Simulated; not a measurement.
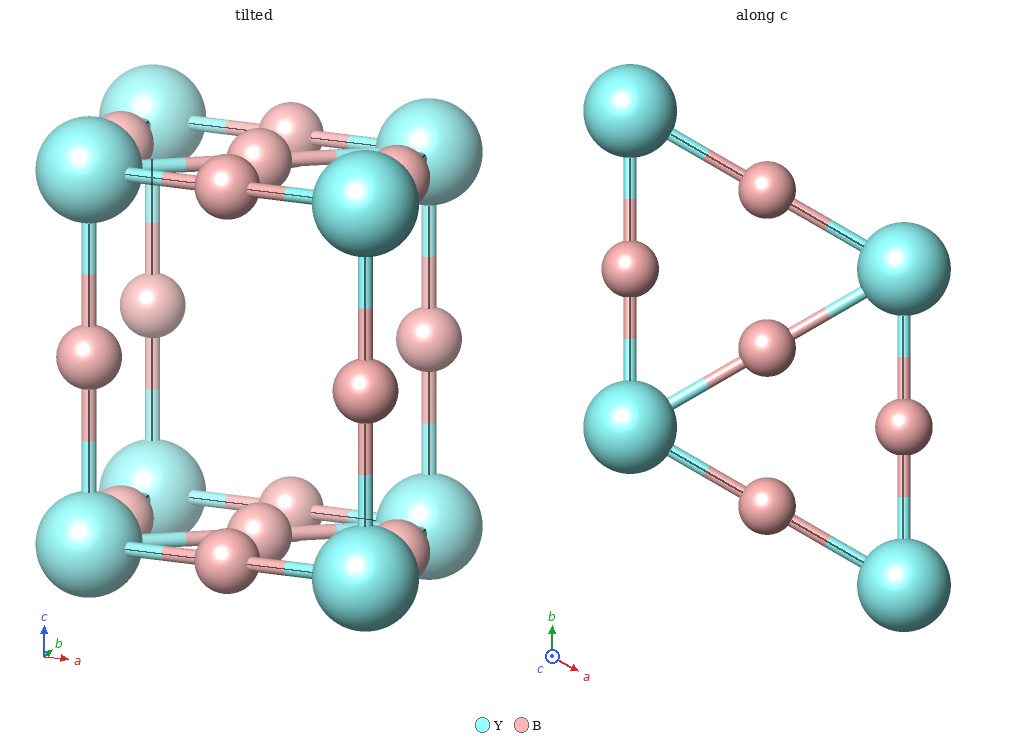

We look at a ball-and-stick model of the crystal slightly off an axis and along the c axis. The parallelepiped is the conventional unit cell. Cell: a = 4.82 Å, b = 4.82 Å, c = 5.04 Å, α = 90.00°, β = 90.00°, γ = 120.00°.

The structure comes from a random cell made by a generator, so it need not be a real form of the compound. Earlier steps of the study, as a rule a relaxation of our own, may have changed the cell and positions, so they can lie some per cent off the listed ones. It was run through an electronic-structure code as a DFT input.

### Characterise what is shown.

The formula is YB₄. Space group: P6/mmm (No. 191). Lattice: primitive hexagonal. In the cell are 1 Y, 4 B, which makes 1 formula unit. Y bonds to eight B at about 2.4 to 2.5 Å. About every B there are two Y in a linear arrangement at about 2.4 to 2.5 Å. The bonds build a three-dimensional framework.

Results below were computed with DFT PBE, scalar-relativistic, plane waves, PAW; the settings were an energy cutoff of 420 eV, k-points on a 12×12×8 grid, Gaussian smearing of 0.1 eV, no spin polarisation.

### Does it come out as a metal, or with a gap?

No gap: in this calculation bands cross the Fermi level.

### What net charge does each kind of atom have (Bader)?

Y +1.33 e; B -0.35 to -0.27 e.

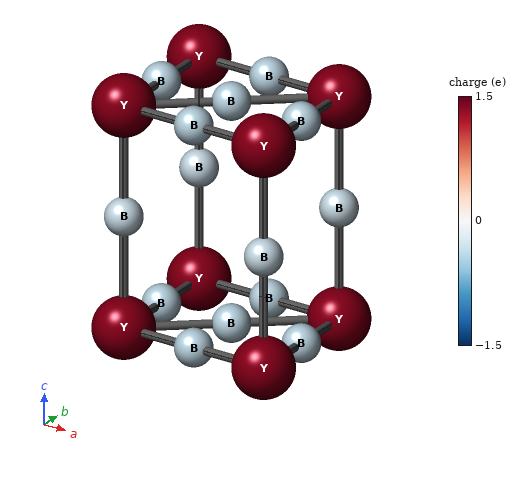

The atoms coloured by those charges. The run's cell of 5 atoms is drawn.

### Does this geometry sit at a stationary point of the energy?

Yes. All forces vanish to within 0.01 eV/Å. The pressure is 0.0 GPa, close to zero.

Cost: the PBE single point behind this (5 atoms in its input) took 2.3 min (wall time) on one thread of Intel Xeon at 2.5 GHz (Skylake/Cascade Lake), with a peak memory of 0.55 GiB. Launch command: `dft run input.yaml --threads 1 --pin off --max-ram 2560MiB --backend cpu --events-out ev --progress --plain --runs-dir out`. The host was shared, so the time is rough. The program was a development build.
